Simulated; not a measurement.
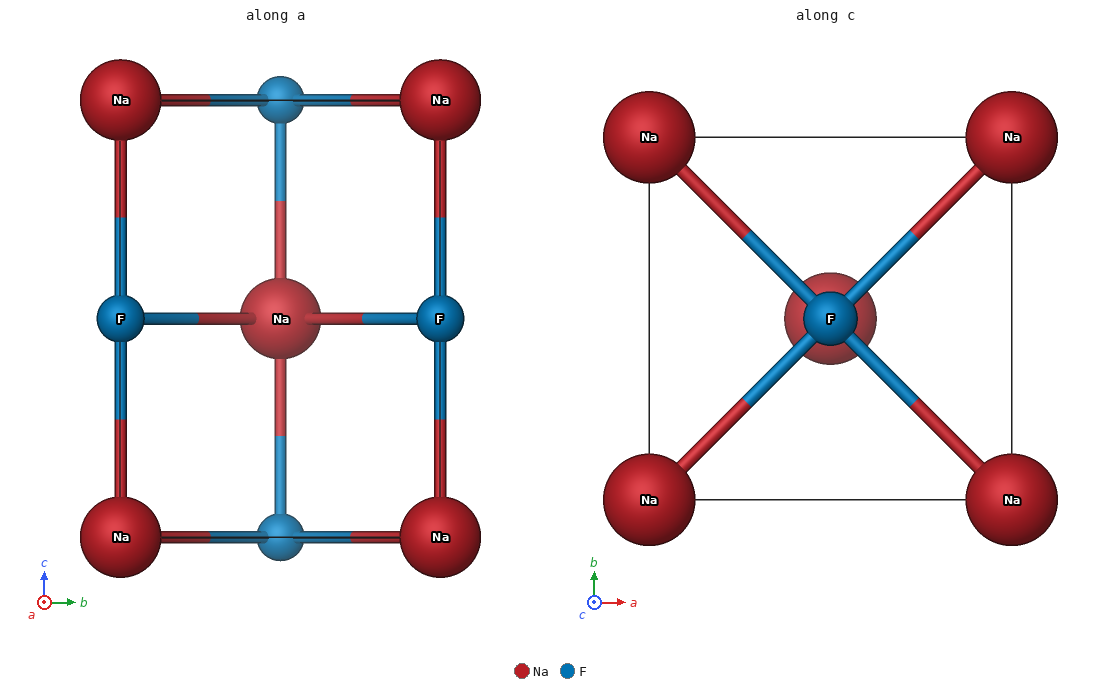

The crystal in a ball-and-stick representation, seen along the a axis and along the c axis. The conventional unit cell is outlined; an atom on or near a face, edge or corner is repeated at each equivalent position.

NaF, space group I4/mmm (No. 139), a = 3.33 Å, b = 3.33 Å, c = 4.55 Å, α = 90.00°, β = 90.00°, γ = 90.00°.

Run with an electronic-structure code, G0W0 on PBE, plane waves, PAW and these settings: plane-wave cutoff 420 eV, k-points about 0.39 Å⁻¹ apart, no spin polarisation.

How large a gap does the method give, if there is one?

An insulator with a GW gap of 10.34 eV on the k-mesh; by the Kohn–Sham levels that the GW step starts from, with a gap of 6.23 eV, direct.

Provenance: a structure type filled with these elements by a generator (whether the compound takes this form wasn't checked). Earlier steps of the study may have refined or changed the cell and positions. The program was used for an electronic-structure calculation on it.

The run behind this (2 atoms in its input) needed 2.2 min of wall time on 2 threads of Arm Neoverse N1, with a peak memory of 0.39 GiB. The host was shared, and the program was a development build.
